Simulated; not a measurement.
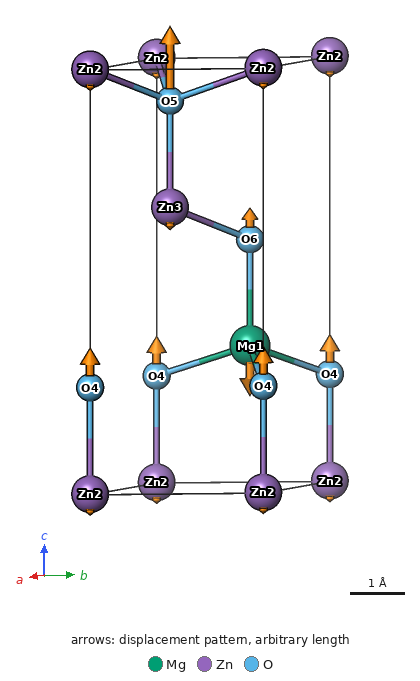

One vibrational mode of crystalline MgZn$_{2}$O$_{3}$ (a generated structure) at the zone centre. The orange arrows are the displacements of the atoms (eigenvector over the root of the mass), of arbitrary overall length and sign. Style: ball-and-stick. Shown: the cell of the calculation, from a free direction.

Method: DFT PBE, scalar-relativistic, plane waves, PAW. Settings: plane-wave cutoff 420 eV; k-point mesh 12 × 12 × 4; occupations fixed; no spin polarisation.

Frequencies are those without the non-analytic (LO–TO) term.

**Give the symmetry, activity and frequency of this mode.**

This is the A₁ mode at 413 cm⁻¹, optical level 7 of 10, counted from below, infrared- and Raman-active by symmetry. The O (1c) and O (1a) and O (1b) sublattices move against the Mg and Zn (1c) and Zn (1a) sublattices, along c; it stretches the shortest O–Zn bonds (2.00 Å); the kinetic energy is shared as O 70 %, Mg 24 %, Zn 6 %. Its infrared intensity is 20 (D/Å)²/amu.

Timing: the PBE phonon run behind this needed 13 min (wall time) on 4 threads of Arm Neoverse V2, with a peak memory of 2.7 GiB. Launch command: `dft run input.yaml --threads 4 --pin off --max-ram 8192MiB --backend cpu --events-out ev --progress --plain --runs-dir out`. The host was shared, and the program was a development build.
